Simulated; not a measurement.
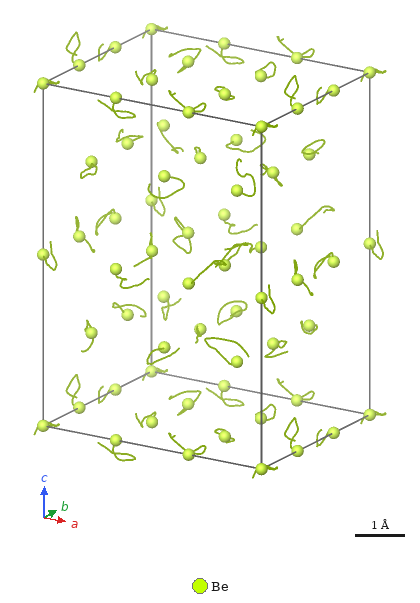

First-principles dynamics of a 36-atom cell of Be, 68 fs long. The cell was cut from the hcp crystal. Lines trace each atom's path, in the colour of its element; spheres stand at the starting positions. Seen slightly off an axis in the simulation cell.

Theory: DFT PBE, scalar-relativistic, plane waves, PAW. Settings: plane-wave cutoff 420 eV; k-point mesh 2 × 2 × 2; Fermi-Dirac smearing 0.36 eV; low-accuracy preset; Langevin thermostat (NVT); set temperature 4200 K; time step 0.75 fs; friction 0.02 per fs.

Question: What do the traces tell about the motion?

Answer: Root-mean-square distances from the starting positions over the second half, with the common drift of all atoms taken out: Be 0.50 Å. The run lasts only 68 fs, too short to tell vibration from diffusion. Over the second half the temperature averages 3265 K (spread ±526 K). The potential energy still changes at the end, so equilibrium isn't shown. The potential energy in the second half lies on average 506 meV per atom above the first frame.

Limits of the set-up: the k-point mesh may be coarse for a cell with partly filled bands; the program's low-accuracy preset was used.

Cost: 7.8 min on 1 thread of AMD EPYC 7R13 Processor (Zen 3), with other jobs on the host, peak memory 0.72 GiB.
